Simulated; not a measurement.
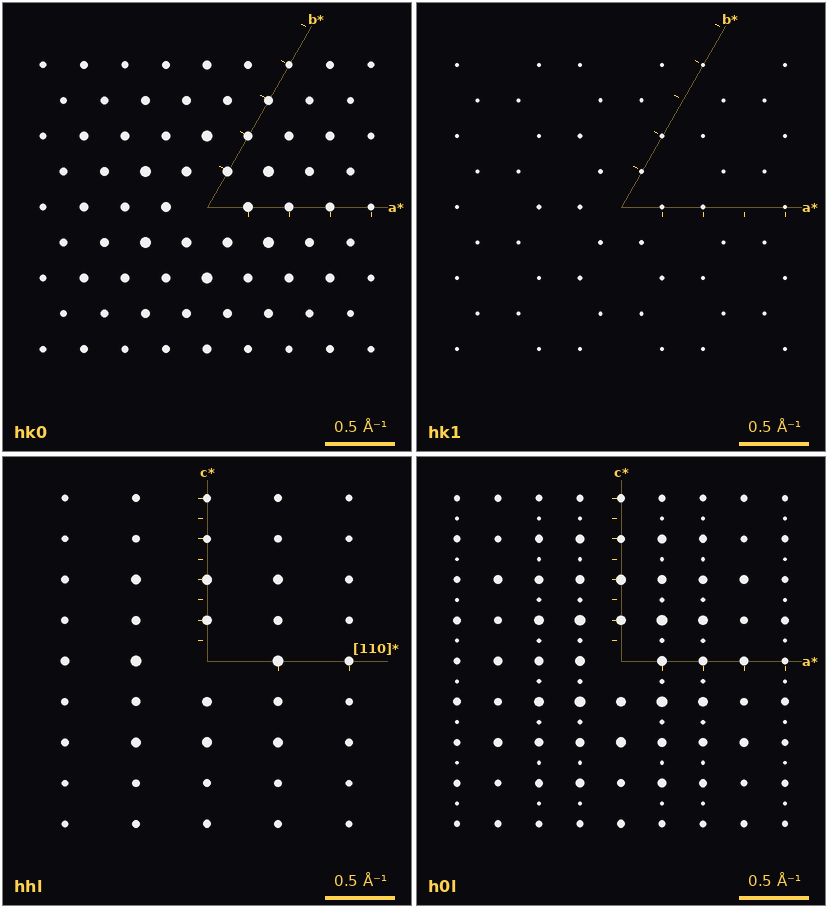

Simulated precession-type sections (X-rays; kinematic intensities, B = 0.5 Å²). The ticks mark integer indices of the conventional cell.

Question: Read the reciprocal cell and give the direct cell.

Answer: a* = 0.301, b* = 0.301, c* = 0.150 Å⁻¹, γ* = 60°; the cell is hexagonal with a = 3.83 Å, c = 6.68 Å (hexagonal axes).

Question: List the systematic absences.

Answer: Reflections are present only under these conditions. hkl: no condition; hk0: no condition; h0l: no condition; hhl: l = 2n; 00l: l = 2n. The lattice is primitive (P). Further gaps, such as 3 0 1, 0 3 1, 3 0 3, come from atoms on special positions, not from the group's general conditions.

Question: Which space groups fit?

Answer: The intensities have Laue symmetry 6/mmm (the hk0 layer shows 6mm, hk1 shows 6mm). With these conditions the candidates are P6_3mc (No. 186), P-62c (No. 190), P6_3/mmc (No. 194). Diffraction geometry alone does not choose among them; the structure has P6_3/mmc. The compound is YbS. Structure: the geometry relaxed with the program, DFT PBEsol, scalar-relativistic, plane waves, PAW; the starting structure was generated, so it need not be a known form of this composition.

Run time: the PBEsol cell relaxation behind this (4 atoms in its input) took 13 s on 4 threads (processor not recorded). The program was a development build.
